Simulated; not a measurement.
System: zincblende NaH, space group F-43m, 2 atoms in the primitive cell, relaxed with r2SCAN; cubic a = 5.194 Å. Starting point: PBE, built-in PAW set, no spin polarisation, no spin-orbit coupling, 4×4×4 k mesh, 420 eV cutoff, fixed occupations. Many-body step: G0W0 with empty bands 56, screening cutoff 80 eV and frequency treatment contour deformation.

In PBE the smallest gap over these k points is 3.61 eV, with direct gaps of 4.32 eV at L, 5.12 eV at X and 5.89 eV at W.

What does G0W0 give?

Over the k points that were corrected, the smallest gap goes from 3.61 eV in PBE (W to L) to 5.68 eV in G0W0 (W to L), a change of +2.07 eV (+57 %). Counted from the valence top, the lowest empty level moves by +2.07 eV at L, +2.17 eV at X and +2.09 eV at W; over the 6 points that were corrected the shifts run from +2.07 to +2.21 eV: a spread of 0.14 eV on a mean of 2.14 eV, so one scissor shift describes this level well. Down to 2.8 eV under the top, the filled levels keep their spacing within a few percent.

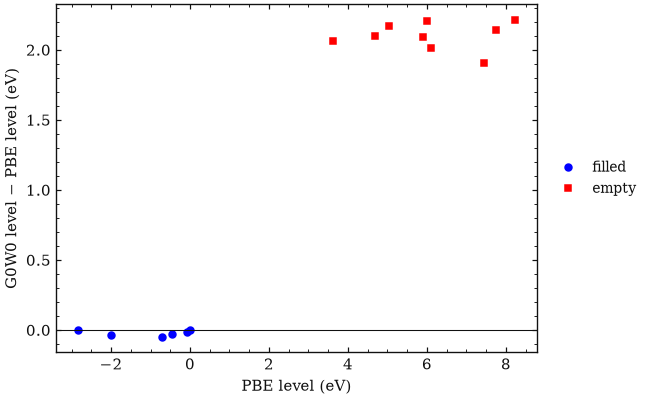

Change of each level from PBE to G0W0 against its PBE energy, both sets counted from their own valence top.

| k point | PBE direct gap (eV) | G0W0 direct gap (eV) |
| --- | --- | --- |
| L | 4.32 | 6.43 |
| X | 5.12 | 7.31 |
| W | 5.89 | 7.98 |

The k mesh is coarse (spacing up to 0.52 Å⁻¹), so the values aren't converged. The usual form of NaH is rocksalt. Bands, cutoffs and mesh are finite, so these values aren't at the basis limit.

Time and hardware: the run behind this (2 atoms in its input) needed 8.1 s on 2 threads (processor not recorded). Command: `dft run input.yaml --threads 2 --pin off --max-ram 3686MiB --backend cpu --events-out ev --progress --plain --runs-dir out`. The program was a development build.
